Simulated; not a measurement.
System: fluorite-type ZrO$_{2}$, space group Fm-3m (No. 225), 3 atoms in the primitive cell, relaxed with r2SCAN; cubic a = 5.089 Å. Starting point: PBE, built-in PAW set, no spin polarisation, no spin-orbit coupling, 6×6×6 k mesh, 420 eV cutoff, fixed occupations. Many-body step: G0W0 with empty bands 98, screening cutoff 120 eV and frequency treatment contour deformation.

In PBE the smallest gap over these k points is 3.36 eV, with direct gaps of 3.80 eV at X, 3.89 eV at Γ and 5.64 eV at L.

Question: What does G0W0 give?

Answer: Over the k points that were corrected, the smallest gap goes from 3.36 eV in PBE (X to Γ) to 4.70 eV in G0W0 (X to Γ), a change of +1.34 eV (+40 %). Counted from the valence top, the lowest empty level moves by +1.28 eV at X, +1.34 eV at Γ and +1.41 eV at L; over the 14 points that were corrected the shifts run from +1.28 to +1.42 eV: a spread of 0.14 eV on a mean of 1.36 eV, so one scissor shift describes this level well. The top filled level also moves against the valence top, by −0.20 eV at L. The quasiparticle weight (renormalisation factor) lies between 0.75 and 0.80 for the top filled and first empty levels.

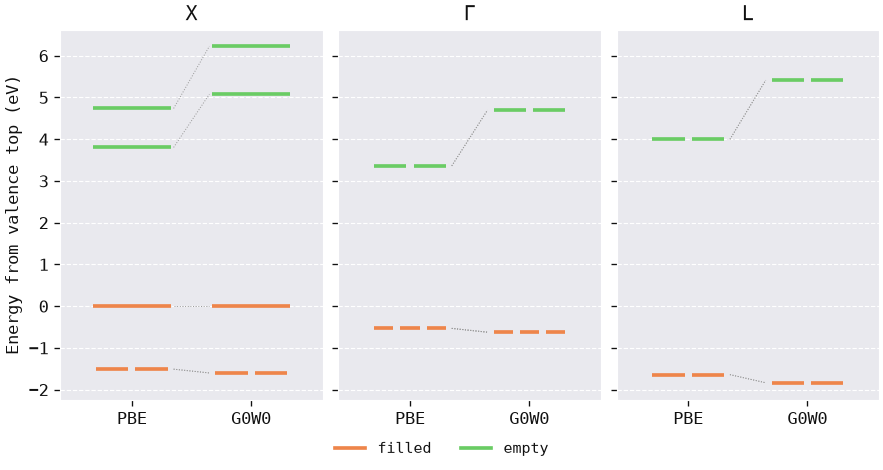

Levels at X, Γ and L in PBE and in G0W0, each set counted from its own valence top. Degenerate partners of corrected states are drawn at the same energy.

```csv
k point,PBE direct gap (eV),G0W0 direct gap (eV)
X,3.80,5.08
Γ,3.89,5.32
L,5.64,7.25
```

The usual form of ZrO2 is monoclinic (baddeleyite). Bands, cutoffs and mesh are finite, so these values aren't at the basis limit.

The run behind this (3 atoms in its input) took 21 s of wall time on one NVIDIA H100 GPU, with 2 threads of AMD EPYC 7R13 (Zen 3). The host was shared, so the time is rough. The program was a development build.
